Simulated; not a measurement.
```yaml
crystal:
  lattice:
    - [5.10303, 0.00000, 0.00000]
    - [0.00000, 5.10303, 0.00000]
    - [0.00000, 0.00000, 5.10303]
  atoms:
    - { symbol: Pa, position: [0.50000, 0.00000, 0.00000] }
    - { symbol: Pa, position: [0.00000, 0.50000, 0.00000] }
    - { symbol: Pa, position: [0.00000, 0.00000, 0.50000] }
    - { symbol: Pa, position: [0.50000, 0.50000, 0.50000] }
    - { symbol: C, position: [0.00000, 0.00000, 0.00000] }
    - { symbol: C, position: [0.50000, 0.50000, 0.00000] }
    - { symbol: C, position: [0.50000, 0.00000, 0.50000] }
    - { symbol: C, position: [0.00000, 0.50000, 0.50000] }
```

Space group Fm-3m; started from the rocksalt prototype, which need not be the ambient phase; changed on purpose from its base cell (volume × 1.040); computed pressure about −8 GPa in this cell; the program warned that a starting moment wasn't kept; spin-polarised, but the moments vanished.

Theory: DFT PBEsol, scalar-relativistic, plane waves, PAW.

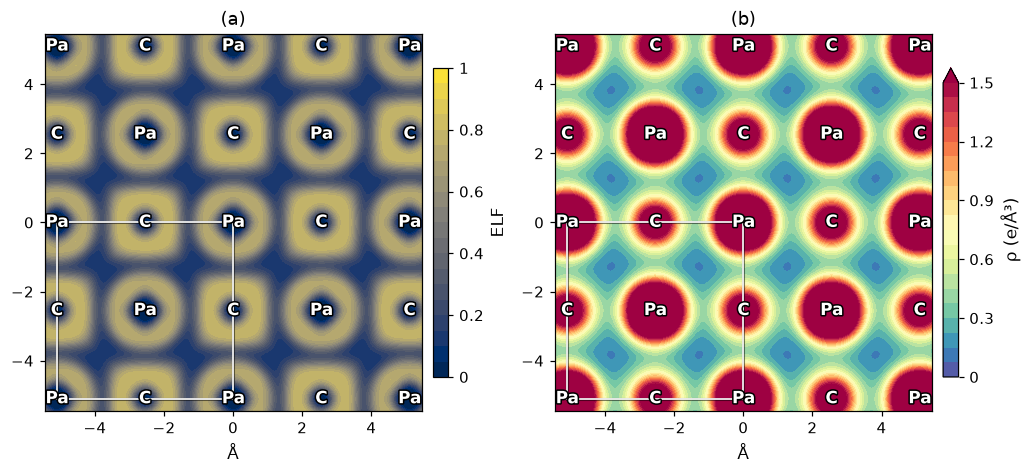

PaC. (a) electron localisation function; (b) valence pseudo-density on the (010) plane of the conventional cell.

In a PAW calculation such maps are meaningful between the atoms, not at the nuclei.

What does the map show?

Answer. The plane passes through Pa and C nuclei.
Pa–C (2.55 Å): ρ at the midpoint is about 0.46 e/Å³; the ELF peaks at about 0.80 in the valence shell of C, 0.7 Å from its nucleus, and drops to about 0.30 between the two atoms.
Between the atoms the lowest density in this plane is 0.14 e/Å³.
The features right at Pa lie inside the PAW spheres, where the map follows smoothed inner orbitals and isn't to be read closely.

A run of the PBEsol single point behind this (2 atoms in its input) took 4 s of wall time on 4 threads (processor not recorded). The command was `dft run input.yaml --threads 4 --pin off --max-ram 4096MiB --backend cpu --events-out ev --progress --plain --runs-dir out`. The program was a development build.
